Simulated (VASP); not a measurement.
System: rocksalt BaO, space group Fm-3m (No. 225), 2 atoms in the primitive cell.

```xyz
2
Lattice="0.0000 2.7391 2.7391 2.7391 0.0000 2.7391 2.7391 2.7391 0.0000" Properties=species:S:1:pos:R:3 pbc="T T T"
Ba    0.0000    0.0000    0.0000
O     2.7391    2.7391    2.7391
```

Method: LDA, VASP PAW LDA potentials, release 64 (Ba_sv, O), no spin polarisation, no spin-orbit coupling, 8×8×8 k mesh, 520 eV cutoff, Gaussian smearing of 0.02 eV (VASP).

What does the calculation give for the electronic structure? The path is Γ–X–W–K–Γ–L–U–W–L–K|U–X.

A semiconductor. The gap along this path is 1.70 eV and direct: both edges lie at X. The top valence level at X is a single band, not degenerate (spin aside). The top valence band spans 1.7 eV and the lowest conduction band 3.3 eV. The direct gaps are 3.39 eV at U, 4.71 eV at W and 3.39 eV at K.

Spin-orbit coupling is left out, which matters for Ba. LDA, GGA and most meta-GGA functionals understate gaps.

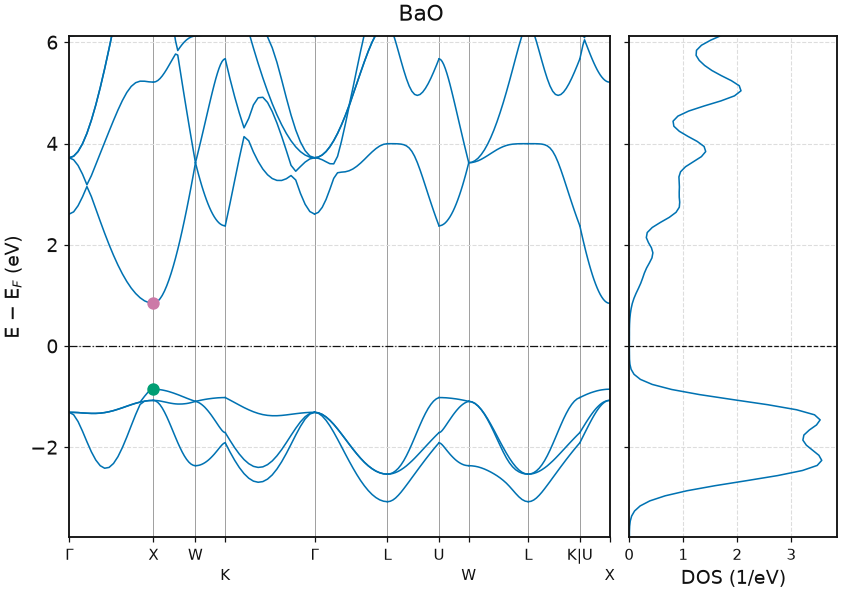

Band structure and density of states. Energies are counted from the Fermi level, put mid-gap where there is a gap. The DOS curve is built from the levels of the k mesh with Gaussians 0.55 eV wide, which also blur the band edges; ripples of that width can come from the mesh.

The LDA band structure behind this (2 atoms in its input) took 38 s (wall time) on one MPI rank of Intel Xeon 6975P-C (Granite Rapids). Command: `mpirun -np 1 vasp_std > vasp.out`. The host was shared with other jobs.
